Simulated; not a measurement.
Consider Al$_{3}$Ni.

```xyz
8
Lattice="3.8376 0.0000 0.0000 0.0000 3.8376 0.0000 0.0000 0.0000 7.7393" Properties=species:S:1:pos:R:3 pbc="T T T"
Al    1.9188    0.0000    1.9348
Al    0.0000    1.9188    5.8045
Al    0.0000    0.0000    0.0000
Al    1.9188    1.9188    3.8696
Al    0.0000    1.9188    1.9348
Al    1.9188    0.0000    5.8045
Ni    0.0000    0.0000    3.8696
Ni    1.9188    1.9188    0.0000
```

Space group I4/mmm; a structure generated by program, which may or may not match a known phase; computed without spin polarisation.

The calculation used DFT PBE, scalar-relativistic, plane waves, PAW.

> Predict the valence pseudo-density and electron localisation function between the atoms.

Al–Al (2.72 Å): ρ is about 0.23 e/Å³ halfway; the ELF peaks at about 0.65 between the atoms.
Al–Ni (2.72 Å): ρ is about 0.24 e/Å³ halfway; the ELF is about 0.45 at the midpoint.

> Metal or insulator at this level of theory?

It has no gap at the Fermi level at this level of theory.

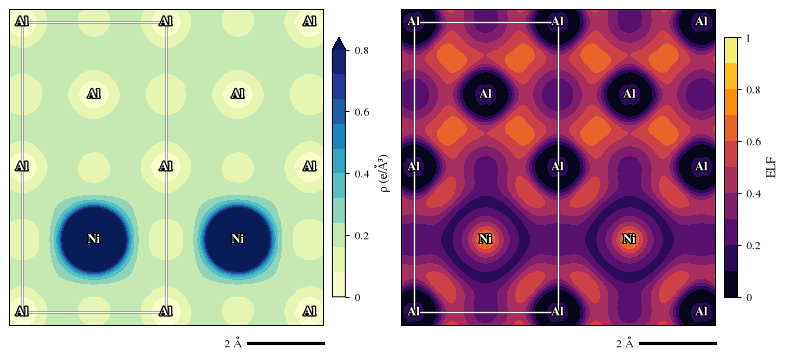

Computed valence pseudo-density and electron localisation function on the (010) plane of the conventional cell, in this order. 

In a PAW calculation such maps are meaningful between the atoms, not at the nuclei.

Time and hardware: the PBE cell relaxation behind this (4 atoms in its input) took 3.2 min of wall time on one thread of Intel Xeon at 2.5 GHz (Skylake/Cascade Lake), with a peak memory of 0.62 GiB. The command was `dft run input.yaml --threads 1 --pin off --max-ram 2560MiB --backend cpu --events-out ev --progress --plain --runs-dir out`. The host was shared, so the time is rough. The program was a development build.
